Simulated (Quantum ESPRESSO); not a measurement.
Electronic-structure run of Ge2Mo (part 1 of 2)

- system: Ge2Mo (P4/mmm, 3 atoms in the cell)
- method: Kohn-Sham DFT of a periodic cell, PBEsol, PseudoDojo 0.5 SR PBE stringent, no spin polarisation (Quantum ESPRESSO 7.5)

The structure was made by a generator; it need not be a known phase.

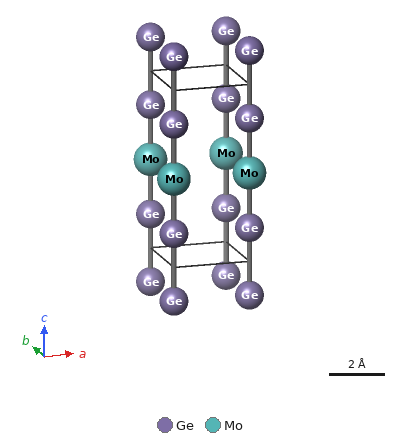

Figure 1. The structure as given in the input (ball-and-stick view of the cell of the calculation, seen slightly off an axis; bonded neighbours outside the cell are drawn too). An atom can appear more than once, as a periodic image. Near neighbours in the periodic cell (some may lie outside the picture): Ge has 1 Ge at 2.58 Å and 1 Mo at 2.09 Å; Mo has 2 Ge at 2.09 Å.

Results in brief

```json
{"quantity": "outcome", "value": "converged"}
{"quantity": "space group (tolerance 0.01 Å)", "value": "P4/mmm (123)"}
{"quantity": "electrons treated", "value": "58"}
{"quantity": "free energy", "value": "−17108.9772 eV"}
{"quantity": "Fermi energy", "value": "13.751 eV"}
{"quantity": "gap on the k-point mesh", "value": "none (metallic)"}
{"quantity": "pressure", "value": "21.21 GPa"}
{"quantity": "largest force (length of the vector)", "value": "6.771 eV/Å"}
{"quantity": "hardware", "value": "1 thread of AMD EPYC (Zen 4), 16 GiB of memory available, shared host"}
{"quantity": "wall time", "value": "3.2 min"}
{"quantity": "peak memory", "value": "0.39 GiB"}
```

Further notes kept with the run: potentials made for another functional. Points of doubt noted for this run: potentials made for another functional.

Input
```
&CONTROL
  calculation = 'scf'
  prefix = 'pwscf'
  outdir = './tmp'
  pseudo_dir = './pseudo'
  tprnfor = .true.
  tstress = .true.
  disk_io = 'low'
/
&SYSTEM
  ibrav = 0
  nat = 3
  ntyp = 2
  ecutwfc = 124
  nbnd = 39
  input_dft = 'pbesol'
  occupations = 'smearing'
  smearing = 'mv'
  degauss = 0.00367493
/
&ELECTRONS
  conv_thr = 6d-10
  electron_maxstep = 120
  mixing_beta = 0.5
/
ATOMIC_SPECIES
Ge    72.6300 Ge.upf
Mo    95.9500 Mo.upf
CELL_PARAMETERS angstrom
   2.9200754600    0.0000000000    0.0000000000
   0.0000000000    2.9200754600    0.0000000000
   0.0000000000    0.0000000000    6.7666825400
ATOMIC_POSITIONS crystal
Ge     0.0000000000    0.0000000000    0.1908963500
Ge     0.0000000000    0.0000000000    0.8091036500
Mo     0.0000000000    0.0000000000    0.5000000000
K_POINTS automatic
9 9 4 0 0 0
```

File bands.in
```
&CONTROL
  calculation = 'bands'
  prefix = 'pwscf'
  outdir = './tmp'
  pseudo_dir = './pseudo'
  disk_io = 'low'
  verbosity = 'high'
/
&SYSTEM
  ibrav = 0
  nat = 3
  ntyp = 2
  ecutwfc = 124
  nbnd = 39
  input_dft = 'pbesol'
  occupations = 'smearing'
  smearing = 'mv'
  degauss = 0.00367493
/
&ELECTRONS
  conv_thr = 1d-08
  electron_maxstep = 120
  mixing_beta = 0.5
  diago_full_acc = .true.
/
ATOMIC_SPECIES
Ge    72.6300 Ge.upf
Mo    95.9500 Mo.upf
CELL_PARAMETERS angstrom
   2.9200754600    0.0000000000    0.0000000000
   0.0000000000    2.9200754600    0.0000000000
   0.0000000000    0.0000000000    6.7666825400
ATOMIC_POSITIONS crystal
Ge     0.0000000000    0.0000000000    0.1908963500
Ge     0.0000000000    0.0000000000    0.8091036500
Mo     0.0000000000    0.0000000000    0.5000000000
K_POINTS crystal
60
 0.0000000000  0.0000000000  0.0000000000 1
 0.0000000000  0.0833333333  0.0000000000 1
 0.0000000000  0.1666666667  0.0000000000 1
 0.0000000000  0.2500000000  0.0000000000 1
 0.0000000000  0.3333333333  0.0000000000 1
 0.0000000000  0.4166666667  0.0000000000 1
 0.0000000000  0.5000000000  0.0000000000 1
 0.0714285714  0.5000000000  0.0000000000 1
 0.1428571429  0.5000000000  0.0000000000 1
 0.2142857143  0.5000000000  0.0000000000 1
 0.2857142857  0.5000000000  0.0000000000 1
 0.3571428571  0.5000000000  0.0000000000 1
 0.4285714286  0.5000000000  0.0000000000 1
 0.5000000000  0.5000000000  0.0000000000 1
 0.4500000000  0.4500000000  0.0000000000 1
 0.4000000000  0.4000000000  0.0000000000 1
 0.3500000000  0.3500000000  0.0000000000 1
 0.3000000000  0.3000000000  0.0000000000 1
 0.2500000000  0.2500000000  0.0000000000 1
 0.2000000000  0.2000000000  0.0000000000 1
 0.1500000000  0.1500000000  0.0000000000 1
 0.1000000000  0.1000000000  0.0000000000 1
 0.0500000000  0.0500000000  0.0000000000 1
 0.0000000000  0.0000000000  0.0000000000 1
 0.0000000000  0.0000000000  0.2500000000 1
 0.0000000000  0.0000000000  0.5000000000 1
 0.0000000000  0.0714285714  0.5000000000 1
 0.0000000000  0.1428571429  0.5000000000 1
 0.0000000000  0.2142857143  0.5000000000 1
 0.0000000000  0.2857142857  0.5000000000 1
 0.0000000000  0.3571428571  0.5000000000 1
 0.0000000000  0.4285714286  0.5000000000 1
 0.0000000000  0.5000000000  0.5000000000 1
 0.0625000000  0.5000000000  0.5000000000 1
 0.1250000000  0.5000000000  0.5000000000 1
 0.1875000000  0.5000000000  0.5000000000 1
 0.2500000000  0.5000000000  0.5000000000 1
 0.3125000000  0.5000000000  0.5000000000 1
 0.3750000000  0.5000000000  0.5000000000 1
 0.4375000000  0.5000000000  0.5000000000 1
 0.5000000000  0.5000000000  0.5000000000 1
 0.4545454545  0.4545454545  0.5000000000 1
 0.4090909091  0.4090909091  0.5000000000 1
 0.3636363636  0.3636363636  0.5000000000 1
 0.3181818182  0.3181818182  0.5000000000 1
 0.2727272727  0.2727272727  0.5000000000 1
 0.2272727273  0.2272727273  0.5000000000 1
 0.1818181818  0.1818181818  0.5000000000 1
 0.1363636364  0.1363636364  0.5000000000 1
 0.0909090909  0.0909090909  0.5000000000 1
 0.0454545455  0.0454545455  0.5000000000 1
 0.0000000000  0.0000000000  0.5000000000 1
 0.0000000000  0.5000000000  0.0000000000 1
 0.0000000000  0.5000000000  0.1666666667 1
 0.0000000000  0.5000000000  0.3333333333 1
 0.0000000000  0.5000000000  0.5000000000 1
 0.5000000000  0.5000000000  0.0000000000 1
 0.5000000000  0.5000000000  0.1666666667 1
 0.5000000000  0.5000000000  0.3333333333 1
 0.5000000000  0.5000000000  0.5000000000 1
```

Launch command:
```bash
OMP_NUM_THREADS=1 pw.x -in pw.in > pw.out
OMP_NUM_THREADS=1 pw.x -in bands.in > bands.out
```

The program's output
```
This program is part of the open-source Quantum ESPRESSO suite
     for quantum simulation of materials; please cite
         "P. Giannozzi et al., J. Phys.:Condens. Matter 21 395502 (2009);
         "P. Giannozzi et al., J. Phys.:Condens. Matter 29 465901 (2017);
         "P. Giannozzi et al., J. Chem. Phys. 152 154105 (2020);
          URL
     in publications or presentations arising from this work. More details at

     IMPORTANT: XC functional enforced from input :
     Exchange-correlation= PBESOL
                           (   1   4  10   8   0   0   0)
     Any further DFT definition will be discarded
     Please, verify this is what you really want

     Message from routine setup:
     using ibrav=0 with symmetry is DISCOURAGED, use correct ibrav instead

     G-vector sticks info
     --------------------
     sticks:   dense  smooth     PW     G-vecs:    dense   smooth      PW
     Sum        1201    1201    349                72723    72723   11117

     Using Slab Decomposition

     bravais-lattice index     =            0
     lattice parameter (alat)  =       5.5181  a.u.
     unit-cell volume          =     389.3683 (a.u.)^3
     number of atoms/cell      =            3
     number of atomic types    =            2
     number of electrons       =        58.00
     number of Kohn-Sham states=           39
     kinetic-energy cutoff     =     124.0000  Ry
     charge density cutoff     =     496.0000  Ry
     scf convergence threshold =      6.0E-10
     mixing beta               =       0.5000
     number of iterations used =            8  plain     mixing
     Exchange-correlation= PBESOL
                           (   1   4  10   8   0   0   0)

     celldm(1)=   5.518143  celldm(2)=   0.000000  celldm(3)=   0.000000
     celldm(4)=   0.000000  celldm(5)=   0.000000  celldm(6)=   0.000000

     crystal axes: (cart. coord. in units of alat)
               a(1) = (   1.000000   0.000000   0.000000 )
               a(2) = (   0.000000   1.000000   0.000000 )
               a(3) = (   0.000000   0.000000   2.317297 )

     reciprocal axes: (cart. coord. in units 2 pi/alat)
               b(1) = (  1.000000  0.000000  0.000000 )
               b(2) = (  0.000000  1.000000  0.000000 )
               b(3) = (  0.000000  0.000000  0.431537 )

     PseudoPot. # 1 for Ge read from file:
     Ge.upf
     Pseudo is Norm-conserving + core correction, Zval = 22.0
     Generated using ONCVPSP code by D. R. Hamann
     Using radial grid of 1560 points,  6 beta functions with:
                l(1) =   0
                l(2) =   0
                l(3) =   1
                l(4) =   1
                l(5) =   2
                l(6) =   2

     PseudoPot. # 2 for Mo read from file:
     Mo.upf
     Pseudo is Norm-conserving + core correction, Zval = 14.0
     Generated using ONCVPSP code by D. R. Hamann
     Using radial grid of 1640 points,  6 beta functions with:
                l(1) =   0
                l(2) =   0
                l(3) =   1
                l(4) =   1
                l(5) =   2
                l(6) =   2

     atomic species   valence    mass     pseudopotential
     Ge               22.00    72.63000     Ge( 1.00)
     Mo               14.00    95.95000     Mo( 1.00)

     16 Sym. Ops., with inversion, found

   Cartesian axes

     site n.     atom                  positions (alat units)
         1        Ge     tau(   1) = (   0.0000000   0.0000000   0.4423636  )
         2        Ge     tau(   2) = (   0.0000000   0.0000000   1.8749336  )
         3        Mo     tau(   3) = (   0.0000000   0.0000000   1.1586486  )

     number of k points=    45  Marzari-Vanderbilt smearing, width (Ry)=  0.0037
                       cart. coord. in units 2pi/alat
        k(    1) = (   0.0000000   0.0000000   0.0000000), wk =   0.0061728
        k(    2) = (   0.0000000   0.0000000   0.1078843), wk =   0.0123457
        k(    3) = (   0.0000000   0.0000000  -0.2157686), wk =   0.0061728
        k(    4) = (   0.0000000   0.1111111   0.0000000), wk =   0.0246914
        k(    5) = (   0.0000000   0.1111111   0.1078843), wk =   0.0493827
        k(    6) = (   0.0000000   0.1111111  -0.2157686), wk =   0.0246914
        k(    7) = (   0.0000000   0.2222222   0.0000000), wk =   0.0246914
        k(    8) = (   0.0000000   0.2222222   0.1078843), wk =   0.0493827
        k(    9) = (   0.0000000   0.2222222  -0.2157686), wk =   0.0246914
        k(   10) = (   0.0000000   0.3333333   0.0000000), wk =   0.0246914
        k(   11) = (   0.0000000   0.3333333   0.1078843), wk =   0.0493827
        k(   12) = (   0.0000000   0.3333333  -0.2157686), wk =   0.0246914
        k(   13) = (   0.0000000   0.4444444   0.0000000), wk =   0.0246914
        k(   14) = (   0.0000000   0.4444444   0.1078843), wk =   0.0493827
        k(   15) = (   0.0000000   0.4444444  -0.2157686), wk =   0.0246914
        k(   16) = (   0.1111111   0.1111111   0.0000000), wk =   0.0246914
        k(   17) = (   0.1111111   0.1111111   0.1078843), wk =   0.0493827
        k(   18) = (   0.1111111   0.1111111  -0.2157686), wk =   0.0246914
        k(   19) = (   0.1111111   0.2222222   0.0000000), wk =   0.0493827
        k(   20) = (   0.1111111   0.2222222   0.1078843), wk =   0.0987654
        k(   21) = (   0.1111111   0.2222222  -0.2157686), wk =   0.0493827
        k(   22) = (   0.1111111   0.3333333   0.0000000), wk =   0.0493827
        k(   23) = (   0.1111111   0.3333333   0.1078843), wk =   0.0987654
        k(   24) = (   0.1111111   0.3333333  -0.2157686), wk =   0.0493827
        k(   25) = (   0.1111111   0.4444444   0.0000000), wk =   0.0493827
        k(   26) = (   0.1111111   0.4444444   0.1078843), wk =   0.0987654
        k(   27) = (   0.1111111   0.4444444  -0.2157686), wk =   0.0493827
        k(   28) = (   0.2222222   0.2222222   0.0000000), wk =   0.0246914
        k(   29) = (   0.2222222   0.2222222   0.1078843), wk =   0.0493827
        k(   30) = (   0.2222222   0.2222222  -0.2157686), wk =   0.0246914
        k(   31) = (   0.2222222   0.3333333   0.0000000), wk =   0.0493827
        k(   32) = (   0.2222222   0.3333333   0.1078843), wk =   0.0987654
        k(   33) = (   0.2222222   0.3333333  -0.2157686), wk =   0.0493827
        k(   34) = (   0.2222222   0.4444444   0.0000000), wk =   0.0493827
        k(   35) = (   0.2222222   0.4444444   0.1078843), wk =   0.0987654
        k(   36) = (   0.2222222   0.4444444  -0.2157686), wk =   0.0493827
        k(   37) = (   0.3333333   0.3333333   0.0000000), wk =   0.0246914
        k(   38) = (   0.3333333   0.3333333   0.1078843), wk =   0.0493827
        k(   39) = (   0.3333333   0.3333333  -0.2157686), wk =   0.0246914
        k(   40) = (   0.3333333   0.4444444   0.0000000), wk =   0.0493827
        k(   41) = (   0.3333333   0.4444444   0.1078843), wk =   0.0987654
        k(   42) = (   0.3333333   0.4444444  -0.2157686), wk =   0.0493827
        k(   43) = (   0.4444444   0.4444444   0.0000000), wk =   0.0246914
        k(   44) = (   0.4444444   0.4444444   0.1078843), wk =   0.0493827
        k(   45) = (   0.4444444   0.4444444  -0.2157686), wk =   0.0246914

     Dense  grid:    72723 G-vectors     FFT dimensions: (  40,  40,  96)

     Initial potential from superposition of free atoms

     starting charge      57.9969, renormalised to      58.0000
     Starting wfcs are   36 randomized atomic wfcs +    3 random wfcs

     Self-consistent Calculation

     iteration #  1     ecut=   124.00 Ry     beta= 0.50
     Davidson diagonalization with overlap
     ethr =  1.00E-02,  avg # of iterations =  5.7

     Threshold (ethr) on eigenvalues was too large:
     Diagonalizing with lowered threshold

     Davidson diagonalization with overlap
     ethr =  3.37E-04,  avg # of iterations =  1.8

     total energy              =   -1257.43410289 Ry
     estimated scf accuracy    <       0.19931960 Ry

     iteration #  2     ecut=   124.00 Ry     beta= 0.50
     Davidson diagonalization with overlap
     ethr =  3.44E-04,  avg # of iterations =  2.6

     total energy              =   -1257.38784472 Ry
     estimated scf accuracy    <       0.52678548 Ry

     iteration #  3     ecut=   124.00 Ry     beta= 0.50
     Davidson diagonalization with overlap
     ethr =  3.44E-04,  avg # of iterations =  2.1

     total energy              =   -1257.46512684 Ry
     estimated scf accuracy    <       0.24432755 Ry

     iteration #  4     ecut=   124.00 Ry     beta= 0.50
     Davidson diagonalization with overlap
     ethr =  3.44E-04,  avg # of iterations =  1.0

     total energy              =   -1257.48652652 Ry
     estimated scf accuracy    <       0.00115386 Ry

     iteration #  5     ecut=   124.00 Ry     beta= 0.50
     Davidson diagonalization with overlap
     ethr =  1.99E-06,  avg # of iterations =  5.1

     total energy              =   -1257.48662553 Ry
     estimated scf accuracy    <       0.00009363 Ry

     iteration #  6     ecut=   124.00 Ry     beta= 0.50
     Davidson diagonalization with overlap
     ethr =  1.61E-07,  avg # of iterations =  1.1

     total energy              =   -1257.48663124 Ry
     estimated scf accuracy    <       0.00000377 Ry

     iteration #  7     ecut=   124.00 Ry     beta= 0.50
     Davidson diagonalization with overlap
     ethr =  6.51E-09,  avg # of iterations =  2.0

     total energy              =   -1257.48663144 Ry
     estimated scf accuracy    <       0.00000026 Ry

     iteration #  8     ecut=   124.00 Ry     beta= 0.50
     Davidson diagonalization with overlap
     ethr =  4.50E-10,  avg # of iterations =  2.0

     total energy              =   -1257.48663146 Ry
     estimated scf accuracy    <          9.8E-09 Ry

     iteration #  9     ecut=   124.00 Ry     beta= 0.50
     Davidson diagonalization with overlap
     ethr =  1.68E-11,  avg # of iterations =  2.2

     total energy              =   -1257.48663147 Ry
     estimated scf accuracy    <          1.2E-09 Ry

     iteration # 10     ecut=   124.00 Ry     beta= 0.50
     Davidson diagonalization with overlap
     ethr =  2.01E-12,  avg # of iterations =  1.6

     End of self-consistent calculation

          k = 0.0000 0.0000 0.0000 (  9089 PWs)   bands (ev):

  -149.9165-149.9163 -97.0648 -97.0612 -97.0388 -97.0388 -97.0386 -97.0386
   -46.7414 -21.5231 -20.5387 -20.5387 -11.0501 -10.8526 -10.8425 -10.8201
   -10.8201 -10.7847 -10.7847 -10.7385 -10.7252 -10.7198   1.5971   4.6164
     8.2617  10.1868  11.3407  13.8040  13.8040  16.3812  16.7859  18.3688
    18.3688  21.2354  22.0915  22.0915  22.8385  23.5835  24.0975

          k = 0.0000 0.0000 0.1079 (  9053 PWs)   bands (ev):

  -149.9165-149.9163 -97.0648 -97.0612 -97.0388 -97.0388 -97.0386 -97.0386
   -46.7414 -21.5236 -20.5387 -20.5387 -11.0040 -10.8525 -10.8426 -10.8307
   -10.8307 -10.7835 -10.7741 -10.7741 -10.7252 -10.7199   1.8151   3.9104
     9.3536  10.2159  11.3411  13.7585  13.7585  15.1699  16.3812  18.7931
    18.7931  21.2930  21.2930  22.4215  22.7486  23.5127  24.3333

          k = 0.0000 0.0000-0.2158 (  9070 PWs)   bands (ev):

  -149.9165-149.9163 -97.0647 -97.0612 -97.0388 -97.0388 -97.0386 -97.0386
   -46.7414 -21.5242 -20.5387 -20.5387 -10.8998 -10.8865 -10.8523 -10.8428
   -10.8382 -10.8382 -10.7664 -10.7664 -10.7251 -10.7199   2.1911   3.1812
    10.1009  10.9554  11.3415  13.3884  13.7151  13.7151  16.3812  19.8881
    19.8881  19.9110  19.9110  22.1984  23.0781  24.6667  25.0286

          k = 0.0000 0.1111 0.0000 (  9091 PWs)   bands (ev):

  -149.9165-149.9163 -97.0648 -97.0611 -97.0389 -97.0388 -97.0387 -97.0386
   -46.7354 -21.5160 -20.6018 -20.5335 -11.0471 -10.8429 -10.8336 -10.8255
   -10.8197 -10.7892 -10.7843 -10.7334 -10.7291 -10.7236   1.7888   4.7919
     8.4419  10.3705  11.5232  13.2306  13.8551  16.0979  16.5377  17.0898
    18.5704  20.2811  21.5327  22.2362  23.6157  24.3839  24.4849

          k = 0.0000 0.1111 0.1079 (  9069 PWs)   bands (ev):

  -149.9165-149.9163 -97.0647 -97.0612 -97.0389 -97.0388 -97.0387 -97.0386
   -46.7354 -21.5165 -20.6018 -20.5335 -11.0008 -10.8429 -10.8364 -10.8337
   -10.8302 -10.7792 -10.7774 -10.7737 -10.7291 -10.7237   2.0055   4.0914
     9.5297  10.3851  11.5257  13.1588  13.8119  15.4213  16.0998  17.0197
    18.9876  19.5416  21.4554  22.8608  23.4094  25.0762  25.3044

          k = 0.0000 0.1111-0.2158 (  9048 PWs)   bands (ev):

  -149.9165-149.9163 -97.0647 -97.0612 -97.0389 -97.0388 -97.0387 -97.0386
   -46.7354 -21.5170 -20.6018 -20.5334 -10.8964 -10.8834 -10.8440 -10.8420
   -10.8378 -10.8330 -10.7704 -10.7661 -10.7291 -10.7237   2.3789   3.3671
    10.3254  10.9952  11.5279  13.3034  13.4890  13.7707  16.1014  17.9238
    18.4220  20.0615  20.0989  22.7774  24.7559  25.3931  25.8095

          k = 0.0000 0.2222 0.0000 (  9074 PWs)   bands (ev):

  -149.9165-149.9162 -97.0647 -97.0611 -97.0393 -97.0390 -97.0388 -97.0385
   -46.7201 -21.4979 -20.7593 -20.5201 -11.0404 -10.8392 -10.8186 -10.8174
   -10.8148 -10.8004 -10.7834 -10.7391 -10.7331 -10.7166   2.3454   5.3134
     8.9023  10.7526  11.8586  11.9810  13.9868  14.2382  15.4815  17.1367
    18.7800  19.0864  21.7081  22.5531  22.6504  24.0589  24.9970

          k = 0.0000 0.2222 0.1079 (  9077 PWs)   bands (ev):

  -149.9165-149.9162 -97.0647 -97.0611 -97.0393 -97.0390 -97.0388 -97.0385
   -46.7201 -21.4984 -20.7593 -20.5201 -10.9939 -10.8508 -10.8290 -10.8209
   -10.8139 -10.7890 -10.7729 -10.7590 -10.7390 -10.7332   2.5602   4.6198
     9.9080  10.7642  11.7319  12.1063  13.9497  14.7383  15.4832  15.7377
    17.5886  19.4920  21.9043  23.0489  23.7390  23.8716  25.4803

          k = 0.0000 0.2222-0.2158 (  9074 PWs)   bands (ev):
```
